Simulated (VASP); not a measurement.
Run report: ZnSnN$_{2}$, band-structure calculation (part 1 of 2)

ZnSnN$_{2}$ (C2/m, 4 atoms in the cell), computed with DFT, PBE, plane waves, PAW (VASP 6.6.1).

The structure was built on a prototype by a generator; it need not be a known phase. The geometry comes from this level: r2SCAN (a point of a series of strains). It belongs to a series of runs on one base structure; here: uniaxial_x strain -5.0%.

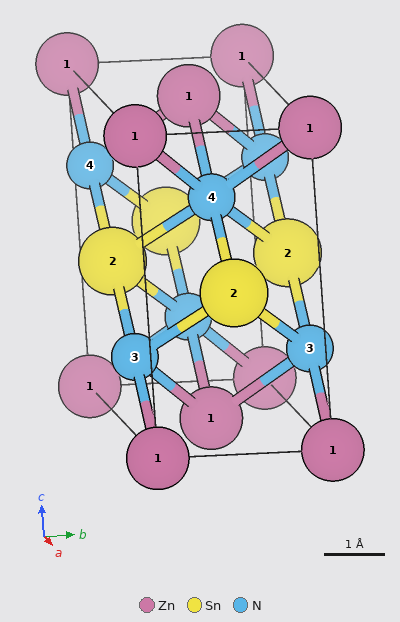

*The structure (ball-and-stick view of the cell 2 times as large as that of the calculation, set on its symmetry axes, seen slightly off an axis; atoms are numbered from 1 in the order of the input).*

Near neighbours in the crystal (not all of them lie inside the picture): Zn has 6 N at 2.20 to 2.28 Å; Sn has 6 N at 2.17 to 2.19 Å; N has 3 Sn at 2.17 to 2.19 Å and 3 Zn at 2.20 to 2.28 Å.

Summary:

```json
{"quantity": "outcome", "value": "converged"}
{"quantity": "space group (tolerance 0.01 Å)", "value": "C2/m (12)"}
{"quantity": "electrons treated", "value": "36"}
{"quantity": "free energy", "value": "−20.0631 eV"}
{"quantity": "Fermi energy", "value": "8.855 eV"}
{"quantity": "band gap", "value": "0.80 eV"}
{"quantity": "pressure", "value": "18.89 GPa"}
{"quantity": "largest force (length of the vector)", "value": "0.207 eV/Å"}
{"quantity": "hardware", "value": "1 CPU thread, shared host"}
{"quantity": "wall time", "value": "11 min"}
{"quantity": "peak memory", "value": "0.63 GiB"}
```

INCAR:
```
ENCUT = 520.000000
SIGMA = 0.020000
EDIFF = 1.00e-07
GGA = PE
PREC = Accurate
IBRION = -1
ISIF = 2
ISMEAR = -1
NBANDS = 26
NELM = 120
NSW = 0
LASPH = .TRUE.
LCHARG = .FALSE.
LWAVE = .FALSE.
LREAL = .FALSE.
```

KPOINTS:
```
KPOINTS created by Atomic Simulation Environment
0
Gamma
10 10 10
0 0 0
```

KPOINTS_OPT:
```
special points
10
Reciprocal
0.0000000000 0.0000000000 0.0000000000 1
0.5000000000 0.5000000000 0.5000000000 1
0.8123176938 0.1876823062 0.5000000000 1
0.5000000000 -0.1876823062 0.1876823062 1
0.5000000000 0.0000000000 0.0000000000 1
0.3438411531 -0.3438411531 0.0000000000 1
0.6561588469 0.0000000000 0.3438411531 1
0.5000000000 0.0000000000 0.5000000000 1
0.5000000000 0.5000000000 0.0000000000 1
0.0000000000 0.5000000000 0.5000000000 1
```

POSCAR:
```
Zn Sn N
 1.0000000000000000
     1.5045028136000000    0.9143422152000000    5.1498174728999997
    -1.5045028136000000    0.9143422152000000    5.1498174728999997
     0.0000000000000000   -1.8286844304000001    5.1498174728999997
 Zn  Sn  N
   1   1   2
Cartesian
  1.5045028136000000  0.9143422152000001  5.1498174728999997
 -0.0000000000000000 -0.0000000000000000  7.7247262093499982
 -0.0000000000000000  0.0249269623225911  3.8180698244714293
  0.0000000000000000 -0.0249269623225911 11.6313825942285689
```

Run as:
```bash
mpirun -np 1 vasp_std
```

OSZICAR:
```
N       E                     dE             d eps       ncg     rms          rms(c)
DAV:   1     0.300824404264E+03    0.30082E+03   -0.18225E+04 15712   0.230E+03
DAV:   2     0.125465725045E+02   -0.28828E+03   -0.27404E+03 15168   0.470E+02
DAV:   3    -0.227765963772E+02   -0.35323E+02   -0.34726E+02 16516   0.151E+02
DAV:   4    -0.239149648044E+02   -0.11384E+01   -0.11321E+01 17348   0.283E+01
DAV:   5    -0.239323836279E+02   -0.17419E-01   -0.17413E-01 17140   0.368E+00    0.125E+01
DAV:   6    -0.199316376514E+02    0.40007E+01   -0.73734E+00 23550   0.701E+01    0.701E+00
DAV:   7    -0.201080974491E+02   -0.17646E+00   -0.28368E+00 15172   0.128E+01    0.399E+00
DAV:   8    -0.200800507944E+02    0.28047E-01   -0.20854E-01 21042   0.432E+00    0.124E+00
DAV:   9    -0.200630018042E+02    0.17049E-01   -0.37651E-02 21896   0.246E+00    0.259E-01
DAV:  10    -0.200630149202E+02   -0.13116E-04   -0.69517E-03 16688   0.647E-01    0.139E-01
DAV:  11    -0.200631045828E+02   -0.89663E-04   -0.53369E-04 16266   0.222E-01    0.273E-02
DAV:  12    -0.200630925617E+02    0.12021E-04   -0.10531E-04 21622   0.149E-01    0.174E-02
DAV:  13    -0.200630925974E+02   -0.35768E-07   -0.12708E-05 16230   0.403E-02    0.102E-02
DAV:  14    -0.200630920243E+02    0.57311E-06   -0.43455E-06 21436   0.228E-02    0.164E-03
DAV:  15    -0.200630920669E+02   -0.42571E-07   -0.62436E-07 15300   0.644E-03
   1 F= -.20063092E+02 E0= -.20063092E+02  d E =-.129381E-10
       N       E                     dE             ncg
DAV:   1     0.182587172783E+05   -0.10411E+05      544
DAV:   2     0.154874592355E+05   -0.27713E+04      544
DAV:   3     0.151664520555E+05   -0.32101E+03      644
DAV:   4     0.151577206412E+05   -0.87314E+01      594
DAV:   5     0.151575729480E+05   -0.14769E+00      636
DAV:   6     0.151575682364E+05   -0.47116E-02      580
DAV:   7     0.151575679142E+05   -0.32215E-03      764
DAV:   8     0.151575679116E+05   -0.26322E-05      562
DAV:   9     0.151575679114E+05   -0.16249E-06      518
DAV:  10     0.151575679114E+05   -0.25466E-08      334
```

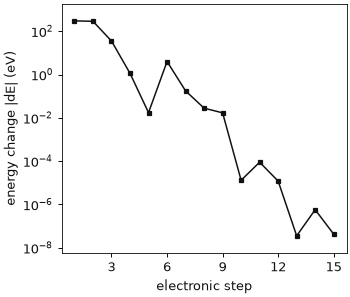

*Convergence of the self-consistent field: energy change |dE| against the electronic step.*

It takes 15 electronic steps. The density is held fixed in the first few steps, and dE rises again when its update begins.

Parts of OUTCAR:
```
k-points           NKPTS =    282   k-points in BZ     NKDIM =    282   number of bands    NBANDS=     26

   NELECT =      36.0000    total number of electrons

   dimension x,y,z NGX =    40 NGY =   40 NGZ =   42
   dimension x,y,z NGXF=    80 NGYF=   80 NGZF=   84

  energy-cutoff  :      520.00
  volume of cell :       42.51
      direct lattice vectors                 reciprocal lattice vectors
     1.504502814  0.914342215  5.149817473     0.332335703  0.182280402  0.064727213
    -1.504502814  0.914342215  5.149817473    -0.332335703  0.182280402  0.064727213
     0.000000000 -1.828684430  5.149817473     0.000000000 -0.364560804  0.064727213

 k-points in reciprocal lattice and weights: KPOINTS created by Atomic Simulation Env
   0.00000000  0.00000000  0.00000000       0.001
   0.10000000  0.00000000  0.00000000       0.004
   0.20000000  0.00000000  0.00000000       0.004
   0.30000000 -0.00000000  0.00000000       0.004
   0.40000000  0.00000000  0.00000000       0.004
   0.50000000  0.00000000  0.00000000       0.002
   0.10000000  0.10000000  0.00000000       0.002
   0.20000000  0.10000000  0.00000000       0.004
   0.30000000  0.10000000  0.00000000       0.004
   0.40000000  0.10000000 -0.00000000       0.004
   0.50000000  0.10000000  0.00000000       0.004
  -0.40000000  0.10000000 -0.00000000       0.004
  -0.30000000  0.10000000  0.00000000       0.004
  -0.20000000  0.10000000  0.00000000       0.004
  -0.10000000  0.10000000  0.00000000       0.002
   0.20000000  0.20000000  0.00000000       0.002
   0.30000000  0.20000000 -0.00000000       0.004
   0.40000000  0.20000000  0.00000000       0.004
   0.50000000  0.20000000 -0.00000000       0.004
  -0.40000000  0.20000000  0.00000000       0.004
  -0.30000000  0.20000000  0.00000000       0.004
  -0.20000000  0.20000000  0.00000000       0.002
   0.30000000  0.30000000  0.00000000       0.002
   0.40000000  0.30000000 -0.00000000       0.004
   0.50000000  0.30000000  0.00000000       0.004
  -0.40000000  0.30000000 -0.00000000       0.004
  -0.30000000  0.30000000  0.00000000       0.002
   0.40000000  0.40000000  0.00000000       0.002
   0.50000000  0.40000000  0.00000000       0.004
  -0.40000000  0.40000000  0.00000000       0.002
   0.50000000  0.50000000 -0.00000000       0.001
   0.00000000  0.00000000  0.10000000       0.002
   0.10000000  0.00000000  0.10000000       0.004
   0.20000000 -0.00000000  0.10000000       0.004
   0.30000000 -0.00000000  0.10000000       0.004
   0.40000000 -0.00000000  0.10000000       0.004
   0.50000000  0.00000000  0.10000000       0.004
  -0.40000000  0.00000000  0.10000000       0.004
  -0.30000000  0.00000000  0.10000000       0.004
  -0.20000000  0.00000000  0.10000000       0.004
  -0.10000000  0.00000000  0.10000000       0.004
   0.10000000  0.10000000  0.10000000       0.002
   0.20000000  0.10000000  0.10000000       0.004
   0.30000000  0.10000000  0.10000000       0.004
   0.40000000  0.10000000  0.10000000       0.004
   0.50000000  0.10000000  0.10000000       0.004
  -0.40000000  0.10000000  0.10000000       0.004
  -0.30000000  0.10000000  0.10000000       0.004
  -0.20000000  0.10000000  0.10000000       0.004
  -0.10000000  0.10000000  0.10000000       0.004
   0.20000000  0.20000000  0.10000000       0.002
   0.30000000  0.20000000  0.10000000       0.004
   0.40000000  0.20000000  0.10000000       0.004
   0.50000000  0.20000000  0.10000000       0.004
  -0.40000000  0.20000000  0.10000000       0.004
  -0.30000000  0.20000000  0.10000000       0.004
  -0.20000000  0.20000000  0.10000000       0.004
  -0.10000000  0.20000000  0.10000000       0.004
   0.30000000  0.30000000  0.10000000       0.002
   0.40000000  0.30000000  0.10000000       0.004
   0.50000000  0.30000000  0.10000000       0.004
  -0.40000000  0.30000000  0.10000000       0.004
  -0.30000000  0.30000000  0.10000000       0.004
  -0.20000000  0.30000000  0.10000000       0.004
  -0.10000000  0.30000000  0.10000000       0.004
   0.40000000  0.40000000  0.10000000       0.002
   0.50000000  0.40000000  0.10000000       0.004
  -0.40000000  0.40000000  0.10000000       0.004
  -0.30000000  0.40000000  0.10000000       0.004
  -0.20000000  0.40000000  0.10000000       0.004
  -0.10000000  0.40000000  0.10000000       0.004
   0.50000000  0.50000000  0.10000000       0.002
  -0.40000000  0.50000000  0.10000000       0.004
  -0.30000000  0.50000000  0.10000000       0.004
  -0.20000000  0.50000000  0.10000000       0.004
  -0.10000000  0.50000000  0.10000000       0.004
  -0.40000000 -0.40000000  0.10000000       0.002
  -0.30000000 -0.40000000  0.10000000       0.004
  -0.20000000 -0.40000000  0.10000000       0.004
  -0.10000000 -0.40000000  0.10000000       0.004
  -0.30000000 -0.30000000  0.10000000       0.002
  -0.20000000 -0.30000000  0.10000000       0.004
  -0.10000000 -0.30000000  0.10000000       0.004
  -0.20000000 -0.20000000  0.10000000       0.002
  -0.10000000 -0.20000000  0.10000000       0.004
  -0.10000000 -0.10000000  0.10000000       0.002
   0.00000000  0.00000000  0.20000000       0.002
   0.10000000 -0.00000000  0.20000000       0.004
   0.20000000  0.00000000  0.20000000       0.004
   0.30000000  0.00000000  0.20000000       0.004
   0.40000000 -0.00000000  0.20000000       0.004
   0.50000000 -0.00000000  0.20000000       0.004
  -0.40000000  0.00000000  0.20000000       0.004
  -0.30000000  0.00000000  0.20000000       0.004
  -0.20000000  0.00000000  0.20000000       0.004
  -0.10000000  0.00000000  0.20000000       0.004
   0.10000000  0.10000000  0.20000000       0.002
   0.20000000  0.10000000  0.20000000       0.004
   0.30000000  0.10000000  0.20000000       0.004
   0.40000000  0.10000000  0.20000000       0.004
   0.50000000  0.10000000  0.20000000       0.004
  -0.40000000  0.10000000  0.20000000       0.004
  -0.30000000  0.10000000  0.20000000       0.004
  -0.20000000  0.10000000  0.20000000       0.004
  -0.10000000  0.10000000  0.20000000       0.004
   0.20000000  0.20000000  0.20000000       0.002
   0.30000000  0.20000000  0.20000000       0.004
   0.40000000  0.20000000  0.20000000       0.004
   0.50000000  0.20000000  0.20000000       0.004
  -0.40000000  0.20000000  0.20000000       0.004
  -0.30000000  0.20000000  0.20000000       0.004
  -0.20000000  0.20000000  0.20000000       0.004
  -0.10000000  0.20000000  0.20000000       0.004
   0.30000000  0.30000000  0.20000000       0.002
   0.40000000  0.30000000  0.20000000       0.004
   0.50000000  0.30000000  0.20000000       0.004
  -0.40000000  0.30000000  0.20000000       0.004
  -0.30000000  0.30000000  0.20000000       0.004
  -0.20000000  0.30000000  0.20000000       0.004
  -0.10000000  0.30000000  0.20000000       0.004
   0.40000000  0.40000000  0.20000000       0.002
   0.50000000  0.40000000  0.20000000       0.004
  -0.40000000  0.40000000  0.20000000       0.004
  -0.30000000  0.40000000  0.20000000       0.004
  -0.20000000  0.40000000  0.20000000       0.004
  -0.10000000  0.40000000  0.20000000       0.004
   0.50000000  0.50000000  0.20000000       0.002
  -0.40000000  0.50000000  0.20000000       0.004
  -0.30000000  0.50000000  0.20000000       0.004
  -0.20000000  0.50000000  0.20000000       0.004
  -0.10000000  0.50000000  0.20000000       0.004
  -0.40000000 -0.40000000  0.20000000       0.002
  -0.30000000 -0.40000000  0.20000000       0.004
  -0.20000000 -0.40000000  0.20000000       0.004
  -0.10000000 -0.40000000  0.20000000       0.004
  -0.30000000 -0.30000000  0.20000000       0.002
  -0.20000000 -0.30000000  0.20000000       0.004
  -0.10000000 -0.30000000  0.20000000       0.004
  -0.20000000 -0.20000000  0.20000000       0.002
  -0.10000000 -0.20000000  0.20000000       0.004
  -0.10000000 -0.10000000  0.20000000       0.002
  -0.00000000 -0.00000000  0.30000000       0.002
   0.10000000 -0.00000000  0.30000000       0.004
   0.20000000  0.00000000  0.30000000       0.004
   0.30000000 -0.00000000  0.30000000       0.004
   0.40000000 -0.00000000  0.30000000       0.004
   0.50000000 -0.00000000  0.30000000       0.004
  -0.40000000 -0.00000000  0.30000000       0.004
  -0.30000000  0.00000000  0.30000000       0.004
  -0.20000000  0.00000000  0.30000000       0.004
  -0.10000000  0.00000000  0.30000000       0.004
   0.10000000  0.10000000  0.30000000       0.002
   0.20000000  0.10000000  0.30000000       0.004
   0.30000000  0.10000000  0.30000000       0.004
   0.40000000  0.10000000  0.30000000       0.004
   0.50000000  0.10000000  0.30000000       0.004
  -0.40000000  0.10000000  0.30000000       0.004
  -0.30000000  0.10000000  0.30000000       0.004
  -0.20000000  0.10000000  0.30000000       0.004
  -0.10000000  0.10000000  0.30000000       0.004
   0.20000000  0.20000000  0.30000000       0.002
   0.30000000  0.20000000  0.30000000       0.004
   0.40000000  0.20000000  0.30000000       0.004
   0.50000000  0.20000000  0.30000000       0.004
  -0.40000000  0.20000000  0.30000000       0.004
  -0.30000000  0.20000000  0.30000000       0.004
  -0.20000000  0.20000000  0.30000000       0.004
  -0.10000000  0.20000000  0.30000000       0.004
   0.30000000  0.30000000  0.30000000       0.002
   0.40000000  0.30000000  0.30000000       0.004
   0.50000000  0.30000000  0.30000000       0.004
  -0.40000000  0.30000000  0.30000000       0.004
  -0.30000000  0.30000000  0.30000000       0.004
  -0.20000000  0.30000000  0.30000000       0.004
  -0.10000000  0.30000000  0.30000000       0.004
   0.40000000  0.40000000  0.30000000       0.002
   0.50000000  0.40000000  0.30000000       0.004
  -0.40000000  0.40000000  0.30000000       0.004
  -0.30000000  0.40000000  0.30000000       0.004
  -0.20000000  0.40000000  0.30000000       0.004
  -0.10000000  0.40000000  0.30000000       0.004
   0.50000000  0.50000000  0.30000000       0.002
  -0.40000000  0.50000000  0.30000000       0.004
  -0.30000000  0.50000000  0.30000000       0.004
  -0.20000000  0.50000000  0.30000000       0.004
  -0.10000000  0.50000000  0.30000000       0.004
  -0.40000000 -0.40000000  0.30000000       0.002
  -0.30000000 -0.40000000  0.30000000       0.004
  -0.20000000 -0.40000000  0.30000000       0.004
  -0.10000000 -0.40000000  0.30000000       0.004
  -0.30000000 -0.30000000  0.30000000       0.002
  -0.20000000 -0.30000000  0.30000000       0.004
  -0.10000000 -0.30000000  0.30000000       0.004
  -0.20000000 -0.20000000  0.30000000       0.002
  -0.10000000 -0.20000000  0.30000000       0.004
  -0.10000000 -0.10000000  0.30000000       0.002
   0.00000000  0.00000000  0.40000000       0.002
   0.10000000 -0.00000000  0.40000000       0.004
   0.20000000 -0.00000000  0.40000000       0.004
```

Hardware: one MPI rank of Intel Xeon Platinum 8488C. The machine was shared with other jobs.
